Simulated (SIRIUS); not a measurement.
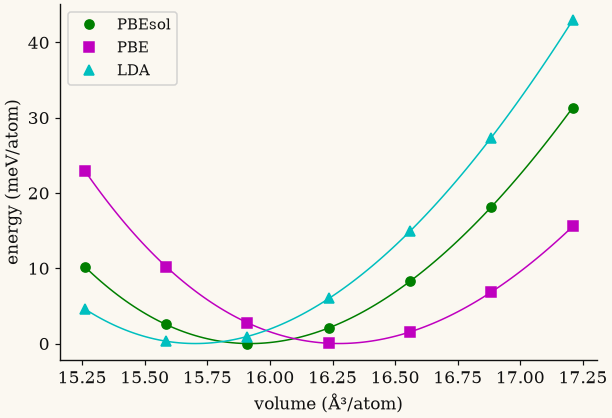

Calculation (SIRIUS 7.12.0): all-electron LAPW DFT, no spin polarisation; energies at scaled volumes of the given cell, shape and fractions fixed, counted from the fit's minimum, third-order Birch-Murnaghan fit. All runs: no spin polarisation.

| setting | value |
| --- | --- |
| k mesh | 10×10×10 |
| occupations | Fermi–Dirac |
| smearing width | 0.05 eV |
| potentials | all electron FP LAPW |

Figure. Energy against volume, with one curve for each functional, for Si (space group Pm-3m).

The fitted equilibrium volumes, smallest first, are LDA 15.702, PBEsol 15.920, PBE 16.276 Å³/atom. The fitted bulk moduli, smallest first, are PBE 103.2, PBEsol 110.9, LDA 112.6 GPa.

Timing: 3 timed runs behind this took 77 to 89 s of wall time each, on one thread of Arm Neoverse V1. The hosts were shared with other jobs.
